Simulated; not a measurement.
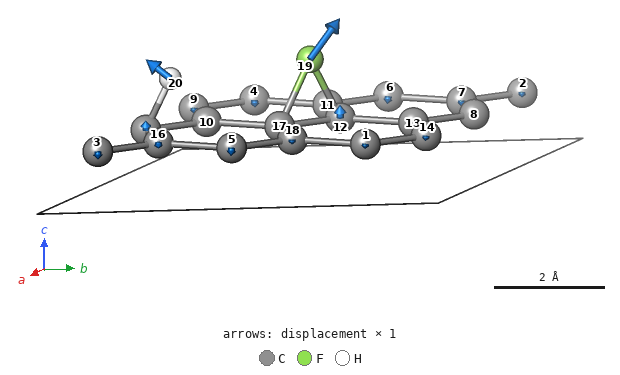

This is a relaxation of a slab of composition HC18F. The starting structure is drawn; blue arrows show the displacements, at their true length.

A ball-and-stick model of the cell of the calculation, outlined in the plane, without the vacuum (origin shifted), seen slightly off an axis.

It is HF on graphene monolayer, set down by a guess. The run was meant to prepare an end point of a later path (dissociation) calculation, from a guessed geometry; whether the relaxed structure still is that end point isn't judged here.

All numbers below come from DFT PBE, scalar-relativistic, plane waves, PAW. (plane-wave cutoff 420 eV; k-point mesh 2 × 2 × 1; occupations gaussian; smearing width 0.02 eV; no spin polarisation; atoms relaxed in a fixed cell; force threshold 0.03 eV/Å; at most 60 steps)

**What happened in the run?**

The F atom moves most relative to the structure's centre: 0.98 Å at 45° to the normal (+c side). Largest moves by element: F 0.98 Å, H 0.57 Å, C 0.25 Å. The cell stays as it was. Some distances before and after: C–F 1.361 → 2.371 Å, C–F 1.361 → 1.597 Å, C–C 1.424 → 1.483 Å, C–H 1.089 → 1.129 Å. Bond angles that change, for instance: C–C–F 58.5° → 101.5°, C–C–H 77.4° → 100.5°, C–C–H 77.4° → 99.1°. The energy falls by 6.165 eV per cell of the calculation in 16 accepted moves (19 points after the start). The largest force component goes from 16 to 0.011 eV/Å. The line search rejected the trial steps at points 10, 13, 18 of the run, counted from 0.

Limits of the set-up: the periodic images lie only 7.4 Å apart, so the values are limited by the cell's size.

Cost: the PBE relaxation behind this (20 atoms in its input) took 99 s (wall time) on one thread of Arm Neoverse V2, with a peak memory of 0.61 GiB. Command: `dft run input.yaml --threads 1 --pin off --max-ram 3072MiB --backend cpu --events-out ev --progress --plain --runs-dir out`. The host was shared, and the program was a development build.
